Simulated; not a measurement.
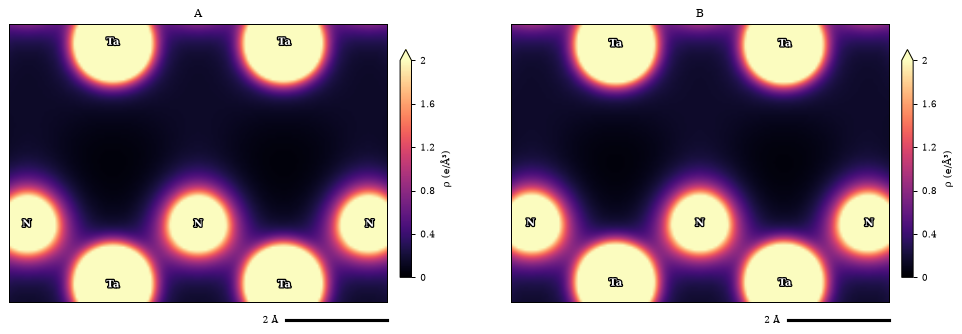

TaN. The valence charge density (pseudo) of two cells that differ in size, on the (011̄) plane of each (indices in the axes of the calculation cell), at one length scale and on one colour scale; one has 13.3 and the other 13.8 Å³ an atom.

Space group F-43m; started from the zincblende prototype, which need not be the ambient phase; the program warned that a starting moment wasn't kept; spin-polarised, but the moments vanished.

Level of theory: DFT r2SCAN, scalar-relativistic, plane waves, PAW.

Core electrons are frozen (PAW), and the valence fields are smoothed inside the atomic spheres.

The larger cell:

```xyz
2
Lattice="0.0000 2.3976 2.3976 2.3976 0.0000 2.3976 2.3976 2.3976 0.0000" Properties=species:S:1:pos:R:3 pbc="T T T"
Ta    0.0000    0.0000    0.0000
N     1.1988    1.1988    1.1988
```

The smaller cell: a = 3.347 Å, b = 3.347 Å, c = 3.347 Å, α = 60.00°, β = 60.00°, γ = 60.00°.

### Which panel shows the smaller cell, and what does the compression change?

Panel B is the smaller cell, by 4 % in volume. From the larger cell to the smaller, the shortest Ta–N contact goes from 2.08 to 2.05 Å, and the density at its midpoint from 0.77 to 0.82 e/Å³; the pressure goes from −9 to 0.0 GPa.

Of two timed runs behind this (inputs of 2 atoms), the shorter took 11 s of wall time and the longer 28 s, on 2 threads of Arm Neoverse V2. For example: r2SCAN single point, 11 s. Launch command: `dft run input.yaml --threads 2 --pin off --max-ram 2662MiB --backend cpu --events-out ev --progress --plain --runs-dir out`. The hosts were shared, and the program was a development build.
